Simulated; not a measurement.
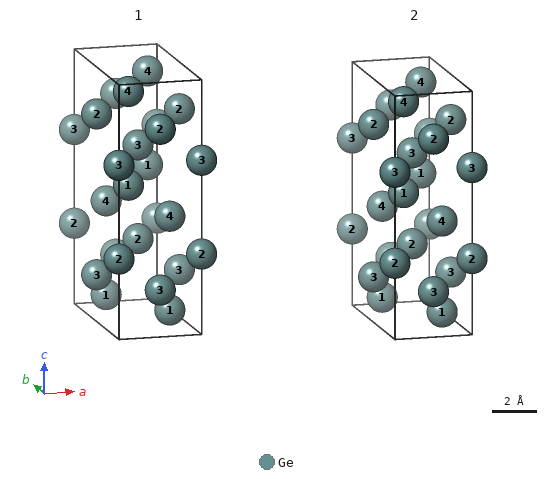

Two geometries of crystalline Ge (a generated structure, set up in Fddd) (coarse preliminary run), drawn at one scale. One is the start of a relaxation, the other its converged end. The picture is a spheres-only view of the conventional cell (4 times the calculation's cell), seen slightly off an axis. Lengths and directions refer to the drawn axes.

Computed with DFT PBE, scalar-relativistic, plane waves, PAW. Settings: plane-wave cutoff 420 eV; k-point mesh 6 × 6 × 6; occupations gaussian; smearing width 0.1 eV; no spin polarisation; cell and atoms relaxed; force threshold 0.04 eV/Å; at most 70 steps.

Which one is relaxed?

Answer. Structure 1 is the relaxed one. The energy falls by 0.638 eV per cell of the calculation in 3 accepted moves (5 points after the start). Largest force component: 1.2 eV/Å at the start, 0.0082 eV/Å at the end. The pressure goes from 15.23 to 0.11 GPa. The line search rejected the trial step at point 3 of the run, counted from 0. The SCF was repeated once at an unchanged geometry on a basis and grid sized afresh for the cell, which shifted the energy by 6.0 meV per cell of the calculation at most. The largest moves relative to the cell, 0.032 Å, are those of Ge1, Ge2, Ge3 and Ge4. Ge4 goes along −c. The volume changes by +17.2 %, with a 3.648 → 3.910 Å (+7.2 %), b 7.292 → 7.621 Å (+4.5 %), c 11.383 → 11.905 Å (+4.6 %). Near-neighbour distances that change, for instance: Ge1–Ge4 2.324 → 2.507 Å, Ge1–Ge3 2.476 → 2.562 Å. Among the angles between lasting bonds that change: Ge4–Ge2–Ge4 110.8° → 113.4°. The space group stays Fddd (No. 70).

The PBE cell relaxation behind this (4 atoms in its input) took 39 s (wall time) on one thread of Arm Neoverse V2, with a peak memory of 0.42 GiB. Command: `dft run input.yaml --threads 1 --pin off --max-ram 2560MiB --backend cpu --events-out ev --progress --plain --runs-dir out`. The host was shared, so the time is rough. The program was a development build.
